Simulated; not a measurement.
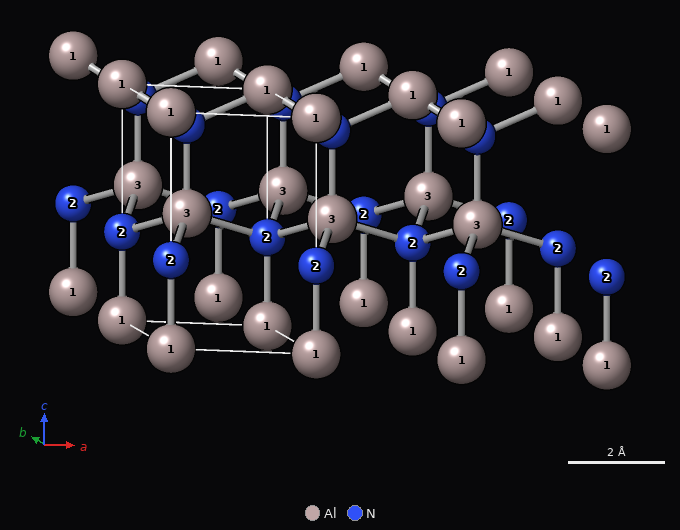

The input geometry (ball-and-stick view of the cell of the calculation, repeated 3 × 2 × 1, seen slightly off an axis; atoms are numbered from 1 in the order of the input).

# Geometry relaxation of AlN

System: AlN (4 atoms in the cell).
Method: DFT, PBE, plane waves, PAW.

The structure was built on a prototype by a generator; it need not be a known phase.

Input
```yaml
crystal:
  lattice:
    - [3.088633, 0.0, 0.0]
    - [-1.544317, 2.674835, 0.0]
    - [0.0, 0.0, 5.043717]
  atoms:
    - { symbol: Al, position: [0.0, 0.0, 0.0], spin: 2.0 }
    - { symbol: "N", position: [0.0, 0.0, 0.375] }
    - { symbol: Al, position: [0.33333333, 0.66666667, 0.5] }
    - { symbol: "N", position: [0.33333333, 0.66666667, 0.875] }
basis:
  ecutwfc: 420
kpoints:
  mp_grid: { grid: [12, 12, 6] }
hamiltonian:
  xc: pbe
scf:
  occupations: { method: gaussian, width: 0.02 }
  max_iter: 60
output:
  forces: true
  eigenvalues: true
  stress: true
relax:
  adjacent_minimum: "off"
  f_tol: 0.005
  max_steps: 80
  cell: { stress_tol: 0.05 }
```

Launched with:
```bash
dft run input.yaml --threads 1 --pin off --max-ram 2560MiB --backend cpu --events-out ev --progress --plain --runs-dir out
```

The program's output
```
Error: inconsistent input (magnetization.spin_polarized): false but per-atom `spin:`, `per_species`, `initial_magnetization`, `magnetic_field`, or `spin_locking` is set
```

What the run reported

- outcome: refused by the program
- space group (tolerance 0.01 Å): P6₃mc (186)
- hardware: 1 thread of Intel Xeon @ 2.50GHz (Skylake/Cascade Lake), 189 GiB of memory available, shared host

This input holds a deliberate fault: a moment without spin polarisation (`magnetization` and `crystal.atoms[0].spin`). The program refused the input: “inconsistent input (magnetization.spin_polarized): false but per-atom `spin:`, `per_species`, `initial_magnetization`, `magnetic_field`, or `spin_locking` is set”
